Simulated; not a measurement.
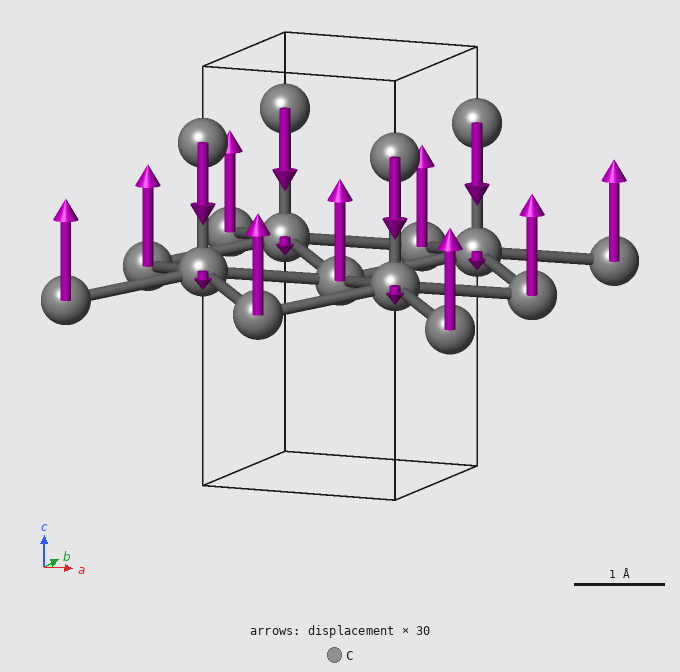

A relaxation of a crystal of C (a generated structure, set up in P4mm). The starting structure is drawn; purple arrows show the displacements (the part carried along by the change of the cell is left out), 30 times their true length.

A ball-and-stick model of the cell of the calculation, seen slightly off an axis.

The calculation used an electronic-structure code, DFT PBE, scalar-relativistic, plane waves, PAW.

Input file:
```yaml
crystal:
  lattice:
    - [2.3450473335, 0.0, 0.0]
    - [0.0, 2.3450473335, 0.0]
    - [0.0, 0.0, 4.7839537311]
  atoms:
    - { symbol: C, position: [0.0, 0.0, 0.5109174255] }
    - { symbol: C, position: [0.0, 0.0, 0.8174645916] }
    - { symbol: C, position: [0.5, 0.5, 0.4656441429] }
basis:
  ecutwfc: 420
kpoints:
  mp_grid: { grid: [20, 20, 10] }
hamiltonian:
  xc: pbe
scf:
  occupations: { method: gaussian, width: 0.1 }
output:
  forces: true
  stress: true
  eigenvalues: true
  write_density: true
  write_potential: true
  elf: true
  volumetric_format: npy
relax:
  adjacent_minimum: "off"
  f_tol: 0.01
  max_steps: 80
  cell: { stress_tol: 0.05 }
```

Command:
```bash
dft run input.yaml --threads 1 --pin off --max-ram 2560MiB --backend cpu --events-out ev --progress --plain --runs-dir out
```

Describe the change and its energy.

Over 5 accepted moves (8 points after the start) the energy falls by 8.0 meV per cell of the calculation. Largest force component: 0.35 eV/Å at the start, 0.00091 eV/Å at the end. Pressure: −0.02 GPa at the start and 0.02 GPa at the end. The line search rejected the trial step at point 3 of the run, counted from 0. At 2 points the geometry stayed and the basis and grid were re-selected for the new cell (energy shift of 1.8 meV per cell of the calculation at most each time). C3 moves most relative to the cell: 0.039 Å along +c. Cell: a = b 2.345 → 2.349 Å (+0.1 %), c 4.784 → 4.874 Å (+1.9 %). Volume +2.2 %. Bond angles that change, for instance: C3–C1–C3 165.1° → 168.0°. The space group stays P4mm (No. 99).

Limits of the set-up: layers or molecules are held without a dispersion correction, so any spacing between them is unreliable.

Run time: the PBE cell relaxation behind this (3 atoms in its input) took 3.5 min (wall time) on one thread of Intel Xeon at 2.5 GHz (Skylake/Cascade Lake), with a peak memory of 0.47 GiB. The host was shared, and the program was a development build.
